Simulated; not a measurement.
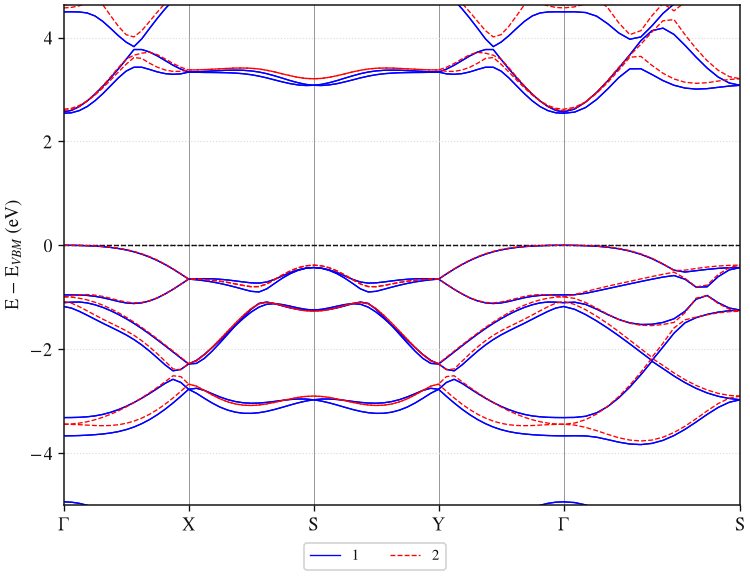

Band structures of PbO (slab), 4 atoms in the cell, by two methods on the same cell. Each is counted from its own valence-band top.

**Which curve is which? The methods: PBE+D3(BJ)+SOC, PBE+D3(BJ).**

1 is PBE+D3(BJ)+SOC; 2 is PBE+D3(BJ). PBE+D3(BJ)+SOC gives a gap of 2.54 eV along the path and PBE+D3(BJ) gives a gap of 2.59 eV along the path. Spin-orbit coupling splits levels that are degenerate without it.

Settings. PBE+D3(BJ)+SOC: DFT PBE+D3(BJ), spin-orbit coupling, plane waves, PAW, 6×6×1 k mesh, 420 eV cutoff. PBE+D3(BJ): DFT PBE+D3(BJ), scalar-relativistic, plane waves, PAW, no spin polarisation, 6×6×1 k mesh, 420 eV cutoff.

Run times: of two timed runs behind this, the shorter took 42 s of wall time and the longer 2.6 min, on 2 threads of Intel Xeon Platinum 8581C (Emerald Rapids). Shared hosts; development build.
